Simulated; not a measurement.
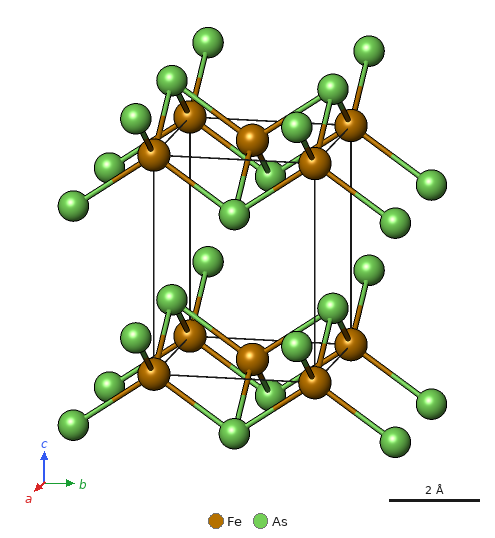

We look at a ball-and-stick model of the crystal slightly off an axis. Atoms at the boundary of the conventional unit cell (the box) are drawn once for each face, edge or corner they touch. Some neighbours outside the box are added. Cell: a = 3.68 Å, b = 3.68 Å, c = 5.03 Å, α = 90.00°, β = 90.00°, γ = 90.00°.

Provenance: a generated cell, made by putting these elements into a known structure type (the compound may or may not exist in this form); not relaxed. It was the input of a calculation with the program.

State composition, symmetry and coordination.

Answer. Formula: FeAs. Space group P4/nmm (No. 129), lattice primitive tetragonal. One cell contains 2 Fe, 2 As, 4 atoms in all. Each Fe atom is coordinated by four As in a tetrahedral arrangement at about 2.2 Å. Each As atom has four Fe at about 2.2 Å around it. Some metal-metal contacts may not be counted. The contacts within bonding distance build FeAs layers parallel to (001).

Level of theory and settings: unnamed code, DFT, PAW plane waves, PBE, spin-orbit, E_cut = 420 eV, k-points about 0.35 Å⁻¹ apart, Fermi-Dirac smearing of 0.016 eV, spinor wavefunctions.

Which atoms carry magnetic moments in this run, and how do they order?

Answer. The state reached is ferromagnetic. Sizes: Fe 0.9 μB; net moment 3.5 μB in the run's cell of 8 atoms.

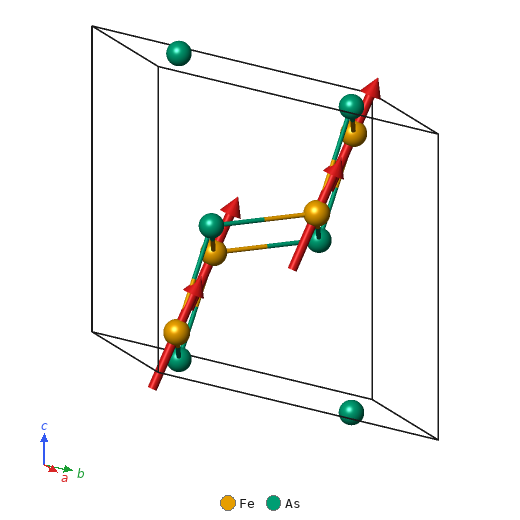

Site moments above 0.25 μB as arrows, small induced ones on non-metal atoms left out (red along the largest or up, blue against, purple across). The run's cell of 8 atoms is drawn in a reduced setting, so axes and origin can differ from the first picture.

What is the band gap, if any?

Answer. No gap: in this calculation bands cross the Fermi level.

Predict the Bader charges.

Answer. Fe +0.23 e; As -0.23 e.

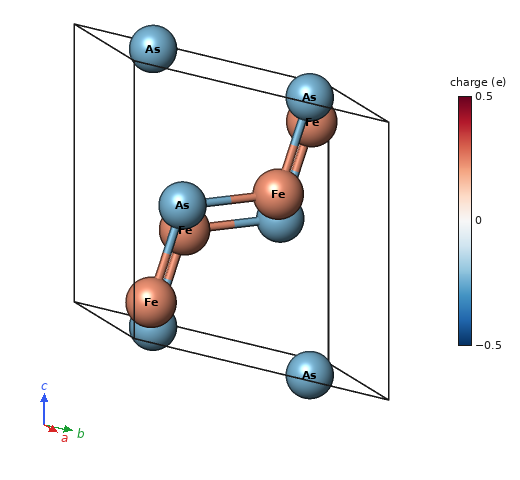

The atoms coloured by those charges. The run's cell of 8 atoms is drawn in a reduced setting, so axes and origin can differ from the first picture.

Is the structure in equilibrium?

Answer. No. The largest force is 1.76 eV/Å, on As. The pressure is 12.5 GPa, so the cell would expand.

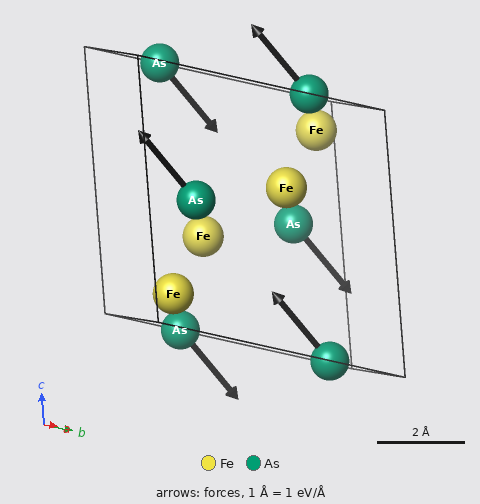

The forces as arrows. The run's cell of 8 atoms is drawn in a reduced setting, so axes and origin can differ from the first picture.

The run behind this (8 atoms in its input) took 3.7 min of wall time on 4 threads (processor not recorded). The program was a development build.
